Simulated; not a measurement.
**Run report: Mg, molecular dynamics (part 4 of 4)**

Mg (36 atoms in the cell); DFT PBEsol, scalar-relativistic, plane waves, PAW, no spin polarisation; cutoff 420 eV, 1×1×1 k-mesh, Fermi–Dirac smearing of 0.16 eV. The structure was built on a prototype by a generator; it need not be a known phase. It belongs to a series of runs on one base structure; here: dynamics from the start.

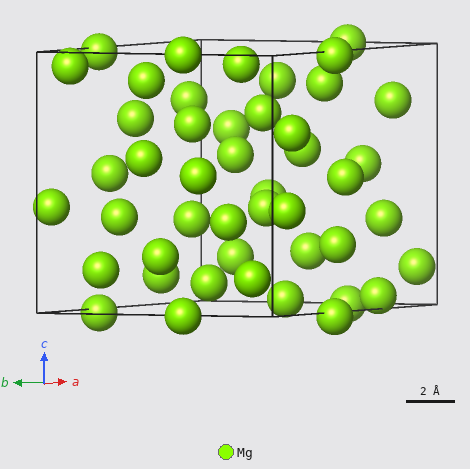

The geometry at step 254 of the log (spheres-only view of the cell of the calculation, seen at an oblique angle).

Trajectory as extended XYZ, continued:
```
36
Lattice="10.0892 0.0000 0.0000 -5.0446 8.7375 0.0000 0.0000 0.0000 10.9233" Properties=species:S:1:pos:R:3:forces:R:3 step=185 time_fs=555.0 energy=-68812.40704 temperature=1793.3
Mg    0.0115   -0.9921   -0.6435    0.0829  -1.3858   0.8586
Mg    0.7754    1.8343    2.3413    0.0823  -0.0914  -0.7458
Mg   -0.5315    0.0762    4.5320   -0.0018   0.0668   0.8994
Mg   -1.2048    0.8074    8.9192   -0.4705   1.0014  -1.0116
Mg   -0.9093    3.1605    0.3274   -0.2044   0.0156  -0.3560
Mg   -1.8014    4.3468    2.9705    0.6279   0.0406   0.2527
Mg   -1.5260    3.1689    6.8584   -0.3003   0.0099  -0.1009
Mg   -1.0933    5.6254    8.7642   -1.0969  -0.5761  -0.9716
Mg   -2.6629    5.7386    0.3962   -0.7581   0.0530   0.1207
Mg   -4.1444    7.6825    2.6247    0.9616  -0.6640  -0.8492
Mg   -3.3865    6.3190    5.7278    0.7474   0.7839  -0.0878
Mg   -2.5442    9.2544    7.1791   -0.6759  -1.5810   0.3316
Mg    2.4476    0.1082   -0.3555    0.6727   0.3309   0.2627
Mg    3.8316    3.0271    2.3578   -0.4660  -0.7276   0.9841
Mg    3.2474    1.0156    4.1103    0.2392  -0.7788   0.2391
Mg    3.3256    2.8782    6.9453    0.4517   1.2973   0.3840
Mg    1.5353    4.0884   -1.2117    0.0950  -1.4180   0.2040
Mg    1.4631    4.8302    2.8206   -1.0697  -0.9887  -0.9835
Mg    1.1612    2.6228    4.8447   -0.3243   0.7958   0.9830
Mg    0.8776    4.6185    7.1345    0.7774  -0.1553   0.0678
Mg    0.1038    5.9040    0.0962    1.0353   0.3022   0.5667
Mg   -0.0473    7.5103    2.1557   -0.2688   0.5634   1.0198
Mg   -0.0914    5.8084    4.9953   -0.4246   0.3723  -0.4711
Mg    0.0040    8.1230    8.9612    0.2720   0.6011  -0.0989
Mg    7.1578   -0.1996    0.0583   -0.1760   0.0681   0.4890
Mg    6.9283    0.9956    3.7051   -0.3370   0.1045  -0.5511
Mg    5.2884   -0.0443    5.9318    0.1900  -0.1972   0.2889
Mg    6.2971    2.5732    8.9654    0.1161  -0.8229   0.2052
Mg    6.4017    2.9473    1.2977   -0.0575  -0.1217  -0.2783
Mg    5.5945    4.8946    3.8040   -0.7184  -0.0217  -1.2105
Mg    5.7875    2.8523    5.6528    0.0296   0.1280   0.0525
Mg    5.8059    5.0510    7.9878   -0.3889   0.2852   0.3025
Mg    3.7683    4.7865    0.5363    0.3355   1.2042  -0.8578
Mg    3.0027    6.8921    2.7278    0.4578   0.8672  -0.0880
Mg    2.8979    5.1727    5.1462    0.5651   0.1503   0.3731
Mg    2.7643    6.3224    8.7996   -0.0004   0.4884  -0.2233
36
Lattice="10.0892 0.0000 0.0000 -5.0446 8.7375 0.0000 0.0000 0.0000 10.9233" Properties=species:S:1:pos:R:3:forces:R:3 step=208 time_fs=624.0 energy=-68812.48547 temperature=1922.6
Mg   -0.0001   -1.8079   -0.4180    0.2279   1.3868  -0.4966
Mg    0.5677    1.4379    2.1735   -0.0100  -0.0639   0.0246
Mg   -0.0116   -0.3151    5.0691   -0.1500   0.1474  -0.3438
Mg   -1.4579    1.1443    8.9222    0.1571  -0.6002   0.5139
Mg   -1.2543    3.3359    0.2511    0.0600  -0.3640  -0.1130
Mg   -1.5722    4.6218    3.0189   -0.2500   0.0676  -0.0600
Mg   -1.5587    2.8287    6.7310    0.2238   0.2381  -0.6817
Mg   -1.8954    5.5083    7.9984    0.4146   0.2467   0.4452
Mg   -2.4200    5.9096    0.0850    1.0633  -0.5211  -1.6696
Mg   -3.6147    6.8020    1.9536   -0.2006   2.1187   0.8620
Mg   -2.5795    7.0941    5.7930   -0.1335  -1.1546  -0.6798
Mg   -2.9045    9.2257    7.3075    0.0025   0.7754   0.4504
Mg    2.6134    0.6191   -0.4868    0.7823  -1.3718   0.3377
Mg    3.7860    3.0912    2.9319   -0.1006  -0.1749  -0.3669
Mg    2.9285    0.5559    4.1619   -1.0891   0.3115  -0.3765
Mg    3.5588    3.6288    7.8572   -1.7510  -0.9399   0.0896
Mg    1.3365    2.8502   -0.7547   -0.1446   1.1192  -0.3621
Mg    1.0485    4.4894    2.0468    0.6125  -0.2477   0.4339
Mg    1.1624    3.0184    4.9875   -0.1743  -0.0644  -0.1525
Mg    0.7759    4.8076    7.5143    0.3738  -0.3000  -0.1985
Mg    0.9501    6.5199    0.2119   -0.7868  -0.5385  -0.3024
Mg   -0.3195    8.4504    2.1249   -0.4406  -0.2862   0.0657
Mg    0.0329    6.0769    4.8845    0.4677  -0.4643  -0.2091
Mg    0.1800    7.7536    8.4770   -0.4767   0.1635   0.2852
Mg    6.9281    0.3538    0.5314    0.7937   0.4762  -0.3079
Mg    7.2034    0.4492    3.4878    0.1323   0.4020   0.4272
Mg    4.9112   -0.0605    5.7224    0.7155   0.3887   0.4576
Mg    5.5865    1.9745    9.6350   -0.1898   0.5476  -0.3919
Mg    6.3674    3.3417    1.6177   -0.3083  -0.2082  -0.1630
Mg    5.7203    5.3155    3.7204   -0.4222  -0.9723   1.3439
Mg    5.5567    2.8884    5.9891   -0.0149   0.1208  -0.4288
Mg    5.5333    5.0753    8.2923    0.8087   0.6830  -0.0298
Mg    4.1901    4.4792   -0.1351   -0.6823  -0.7469   0.5818
Mg    3.3187    6.8733    1.9023    0.1752  -0.5583   0.4648
Mg    3.2390    5.0473    4.9152   -0.5518   0.4280   0.7479
Mg    2.6285    6.4163    8.9439    0.8663  -0.0444  -0.1975
36
Lattice="10.0892 0.0000 0.0000 -5.0446 8.7375 0.0000 0.0000 0.0000 10.9233" Properties=species:S:1:pos:R:3:forces:R:3 step=231 time_fs=693.0 energy=-68810.91541 temperature=1644.2
Mg    0.5319   -0.5914   -0.6607    0.1835  -0.9930   0.4657
Mg    0.1235    1.3520    1.7871   -0.2519  -0.1252  -0.1587
Mg    0.1352   -0.9554    6.0095    0.0157   0.0037   0.3622
Mg   -1.2173    0.8798    8.9245   -0.7050   0.4192  -0.6024
Mg   -1.4490    3.0892   -0.0497    0.1664   0.9897  -0.0121
Mg   -1.4213    4.7207    2.9476    0.0656  -0.3292  -0.4809
Mg   -1.5021    2.7272    5.9992   -0.3372  -0.0165   0.3726
Mg   -2.0928    5.4054    7.2758   -0.0260  -0.4794   0.3274
Mg   -1.4049    5.9010   -1.0653   -0.9620  -1.1618   0.5279
Mg   -2.8560    7.2584    1.8140   -0.7067  -1.0732   0.6049
Mg   -1.8351    6.5504    5.0584   -0.5440   1.5994  -1.1104
Mg   -3.2989    9.6222    7.8877    0.2499  -0.9366  -1.0640
Mg    3.4795   -0.3803   -0.1606   -0.6381   1.6424  -0.1714
Mg    3.2981    2.8932    3.3251    0.5420   0.7154   0.5238
Mg    1.7014    0.5102    3.8616    0.4368  -0.6744   0.8152
Mg    2.7016    3.4219    8.4203    1.9716   0.7495  -0.4723
Mg    1.1804    2.1449   -0.8365   -0.1179   0.4698   1.3303
Mg    1.3928    4.0985    1.5199   -2.2392   0.3859   0.7850
Mg    0.5687    2.9688    4.2370    0.1724   0.5180   0.0118
Mg    0.7013    5.0798    7.9681   -0.4629   0.2131  -0.4271
Mg    0.6094    6.8053    0.5362    0.6109   0.1181   0.4799
Mg   -0.8258    9.1244    2.4507    0.9462  -0.1481   0.1182
Mg    0.7088    5.9896    4.6561   -0.1321   0.0290  -0.5715
Mg   -0.0467    7.8667    8.6926    0.8772  -0.0342  -1.3823
Mg    7.3435    0.9740    0.8201   -0.5214  -1.1810  -0.0230
Mg    7.3381    0.7531    3.8556    0.5180   0.1699  -0.3732
Mg    5.0702    0.3189    5.4443   -0.6142  -0.5965   0.3925
Mg    5.1218    1.7966    9.6058    0.1287   0.7462   0.0779
Mg    6.0103    3.4490    1.8281    0.2670   0.0852   0.2957
Mg    5.7830    5.2262    4.5301    0.3694   0.7167  -1.0035
Mg    5.1956    3.1340    5.9039   -0.2509  -0.4791   0.8799
Mg    5.6713    5.3513    8.6585   -0.2966  -0.5484   0.3799
Mg    3.5676    3.7810    0.5543    1.2081  -1.2529  -1.9837
Mg    3.8445    6.1604    1.6323    0.0991   0.9175   0.4576
Mg    3.1384    5.6394    5.5968    0.6015  -0.6511   0.4772
Mg    3.2683    6.7341    8.4362   -0.6241   0.1915   0.1512
36
Lattice="10.0892 0.0000 0.0000 -5.0446 8.7375 0.0000 0.0000 0.0000 10.9233" Properties=species:S:1:pos:R:3:forces:R:3 step=254 time_fs=762.0 energy=-68812.36013 temperature=2120.2
Mg    1.0801   -0.8904   -0.6052   -0.5548   0.2053  -0.9086
Mg   -0.4526    0.7265    1.5807    0.9917   0.0638  -0.4463
Mg    0.2985   -1.4234    7.2649   -0.3474  -0.5980  -0.1294
Mg   -1.4387    1.1773    8.5689    0.1205   0.0147   0.4016
Mg   -1.9298    3.3011   -0.0290   -0.3080  -0.6203   0.0021
Mg   -1.7912    4.7201    2.3877    1.4998  -0.0931   0.8421
Mg   -1.7141    2.6414    5.8619    0.0131  -0.2183   0.3079
Mg   -2.2340    5.2556    6.4917    0.0387   0.8380   0.4730
Mg   -1.4943    5.8031   -1.2329   -0.0905   0.6938   0.2487
Mg   -3.1348    6.8682    1.7912   -0.0652   0.6694  -0.3386
Mg   -1.4935    7.3338    3.9063   -0.1340  -1.1695  -0.0646
Mg   -3.1206    9.4070    7.5546    0.6090   0.6433   0.2630
Mg    3.8965    0.0735   -0.1909    0.0233  -1.0692  -0.1017
Mg    3.4751    3.5823    4.2065    0.0694  -0.4329  -0.7153
Mg    1.0595    0.1556    4.3756   -0.0411  -0.2062   0.0729
Mg    3.1022    3.4332    8.2146   -0.8891  -0.3775   1.4986
Mg    0.9343    2.6505   -0.5293   -0.1408  -1.5285  -1.8084
Mg    0.8471    4.4043    1.1704    0.2862   0.4218   0.9579
Mg    0.4537    2.9373    3.7976   -0.1354   0.0454  -0.1903
Mg    0.5807    5.1066    7.7951    0.0955  -0.5037  -0.1983
Mg    0.7993    7.0886    1.3760   -0.9708  -0.2330   0.0309
Mg   -0.2319    9.5107    2.7388   -0.0124   0.4120  -0.2895
Mg    1.4021    5.8977    3.7366    0.0412  -0.2616   0.7289
Mg    0.2003    7.9961    7.9102   -0.8313   0.1365   1.0743
Mg    7.0013    0.4843    0.5064    0.1000   1.1028  -0.5886
Mg    7.9441    1.0359    3.6739   -0.6370  -0.2169  -0.2414
Mg    4.6982    0.2113    5.5963    0.1795   1.0447  -0.5200
Mg    5.4894    2.1394    9.3993    0.6168  -0.6751  -0.2411
Mg    5.9867    3.4994    2.2831   -0.7544  -0.5178  -0.3234
Mg    5.8899    5.6924    4.4082   -0.0130  -0.0428   0.2233
Mg    5.1111    3.0466    6.6323    1.2826  -0.0237  -0.6969
Mg    5.5405    4.8741    9.3809   -0.0292   0.5136  -0.0149
Mg    3.5781    2.5940    0.4426   -0.1327   1.3924   0.8865
Mg    4.2511    6.0671    2.0181   -0.8098  -0.0431  -0.3652
Mg    3.3566    5.2391    6.3658   -0.0089   1.1930  -0.4096
Mg    2.5947    7.1608    8.6156    0.9385  -0.5595   0.5804
36
Lattice="10.0892 0.0000 0.0000 -5.0446 8.7375 0.0000 0.0000 0.0000 10.9233" Properties=species:S:1:pos:R:3:forces:R:3 step=277 time_fs=831.0 energy=-68811.43045 temperature=2200.6
Mg    0.4485   -0.8720   -1.1110    0.3189  -0.9112  -1.9758
Mg    0.1494    0.4482    0.8140   -0.7096   1.8016   2.0445
Mg    0.4628   -2.2749    7.3747    0.8729  -0.4292   1.4140
Mg   -1.7177    1.4677    8.7160    0.0441  -1.0971  -0.2905
Mg   -2.4753    2.9349    0.4447    0.6176   0.2593  -0.3595
Mg   -1.6275    4.8204    2.6179    0.5655  -0.5064  -0.2355
Mg   -1.3090    2.3959    5.9143    0.4257  -0.2345   0.0217
Mg   -2.1499    6.3164    6.4354    0.8479   0.0370  -0.1820
Mg   -1.8817    6.3844   -1.1299   -0.2442  -1.2594  -0.5658
Mg   -3.4983    6.6957    1.2440    0.4718  -0.2274   0.5016
Mg   -1.5399    7.2734    3.7020   -0.4004   1.0975   0.6028
Mg   -2.3670    9.5562    7.5341   -0.7032   0.0171   0.3559
Mg    3.8475    0.0721   -0.5244   -0.4767   1.4843   1.0352
Mg    3.9351    3.6157    4.2003   -0.5509   0.1221   0.3842
Mg    0.7505   -0.4528    5.4799    0.0510   0.8971  -0.6842
Mg    3.2530    3.2464    9.5001   -0.4818  -0.0114  -1.1424
Mg    0.5405    2.3456   -1.6755    1.2362   0.3408   0.6010
Mg    1.3303    4.5807    0.8281   -0.7813  -0.1057  -0.0030
Mg    0.4509    2.5179    3.6302    0.4247   0.0175  -0.4123
Mg    0.5129    4.5481    7.2221    0.0636   0.1557  -0.0224
Mg    0.3106    7.2844    1.7012    0.3294  -1.1504  -0.5683
Mg    0.0469    9.7196    2.6240   -0.7956   0.5626  -0.4057
Mg    1.9589    5.5064    4.0059   -0.9554   0.1522  -0.0385
Mg   -0.1807    8.1240    8.0023    1.2076  -0.6952  -0.4823
Mg    6.7318    0.3803    0.0048    0.1419  -0.2550   0.4687
Mg    7.8068    0.9084    2.8952    0.6690   0.0528   0.1306
Mg    4.5424    1.1974    5.3073    0.1834  -1.1557   0.5799
Mg    5.9690    2.0068    8.8772   -1.9213   0.4341   0.4815
Mg    5.7645    3.7865    2.3506    0.9303   0.0494  -0.6258
Mg    5.9167    5.7850    4.0743   -0.1338   0.4942   0.7547
Mg    6.2235    3.2029    6.4804   -0.5506   0.9899  -0.3678
Mg    5.3018    4.8032   10.3614    0.4041   0.4149  -0.1085
Mg    3.5089    3.0104    1.2190   -0.2400  -0.6518   0.3294
Mg    3.7128    5.9897    1.8275    0.2883   0.2485  -0.3048
Mg    3.2524    5.8439    6.6877   -1.4087  -0.5808  -0.5745
Mg    2.5540    6.6319    9.8283    0.2595  -0.3572  -0.3559
36
Lattice="10.0892 0.0000 0.0000 -5.0446 8.7375 0.0000 0.0000 0.0000 10.9233" Properties=species:S:1:pos:R:3:forces:R:3 step=300 time_fs=900.0 energy=-68810.47052 temperature=2017.7
Mg    0.1484   -0.6815   -2.3031    0.0112   0.0331   1.9740
Mg    0.3616    1.4461    0.9031   -1.5243  -1.2068  -0.2371
Mg    0.6931   -3.1424    7.8248   -1.1403  -0.7631  -1.6066
Mg   -2.3469    0.6288    8.3936    1.4480   1.4866  -0.2138
Mg   -1.8659    2.9792    0.3009   -0.9910   0.1873  -0.2668
Mg   -0.5345    4.4480    2.8684   -1.9288  -0.6517  -0.8814
Mg   -0.3474    2.0033    5.6681   -0.7429   0.9083  -0.2557
Mg   -1.5095    7.1569    6.5225   -0.3724  -1.1632  -0.1585
Mg   -2.2813    5.6479   -1.6001    1.5690   0.3095   0.7286
Mg   -2.7658    6.9252    1.4836   -0.7706  -0.3977  -0.5060
Mg   -2.4572    8.1685    3.9201    0.1676   0.3561   0.4056
Mg   -2.2690    9.3924    7.9177   -0.3490   0.0356   0.0845
Mg    2.6394    0.8949    0.0972    1.1917  -0.3948  -0.8957
Mg    4.0955    3.7085    4.3304   -0.7247  -0.1602   0.2887
Mg    0.6544   -0.3046    6.1544    0.7689  -0.3753  -0.3198
Mg    2.9902    3.5929    9.6474    0.1249  -1.4319  -0.2641
Mg    0.6901    2.1982   -1.9173   -1.0152  -0.1662  -0.2253
Mg    0.6655    3.9594    0.3825    0.6277   0.9486  -0.4931
Mg    1.1934    2.1934    3.2034   -0.1714  -0.4317   1.5896
Mg    0.4557    4.3335    6.9323   -0.1112   0.4124   1.0245
Mg   -0.0676    6.6953    0.9703    0.3911   0.4167  -0.0712
Mg   -0.4833    9.6821    2.2399    0.4734  -0.1834   0.4472
Mg    1.2615    5.0463    4.4315    1.7548   0.5643   0.3245
Mg    0.9019    7.8112    8.0533   -3.3216  -0.0396   1.1950
Mg    7.1382   -0.1159    0.2525   -0.0533   0.1959  -0.0385
Mg    8.1406    0.9867    2.7592    0.1111   0.3027   0.4982
Mg    4.8440    0.7543    5.8051    0.4231   0.3579  -0.5693
Mg    5.0247    2.0861    8.4525    1.1511   0.2516   0.1888
Mg    6.2827    4.1624    2.4413   -0.1462   0.0463  -0.1643
Mg    5.3493    6.3462    4.5996   -0.1045  -0.6494  -0.3695
Mg    6.6215    3.7541    5.4202    0.7449  -0.2826   0.5198
Mg    5.4026    5.0251   10.5942    0.0094  -0.1781   0.6300
Mg    2.9701    3.3112    1.8391    0.8320   0.9275  -1.0807
Mg    3.5763    6.2671    2.0540    0.0265  -0.0735  -0.1181
Mg    2.5137    6.4154    7.0127    2.0887  -1.0484  -1.5673
Mg    2.8495    6.0246    9.8091   -0.4477   1.8571   0.4040
```

Key numbers:

| quantity | value |
| --- | --- |
| outcome | finished |
| mean temperature over the second half | 1934 K |
| trajectory | 300 steps, 900 fs |
| ensemble | nvt_nose_hoover |
| temperature in the input | 1800.0 K |
| time step | 3.0 fs |
| space group of the start (tolerance 0.01 Å) | P6₃/mmc (194) |
| electrons treated | 360 |
| potential energy (free energy of the electrons) (last step) | −68810.4705 eV |
| Fermi energy (last step) | 4.574 eV |
| largest force (length of the vector) (last step) | 3.530 eV/Å |
| hardware | 4 threads of Intel Xeon (Granite Rapids), 192 GiB of memory available, shared host |
| wall time | 7.1 min (CPU time 26 min) |
| peak memory | 1.1 GiB |

The input asks for low accuracy. The k-point mesh may be coarse for a cell of this size, so the results may not be converged.
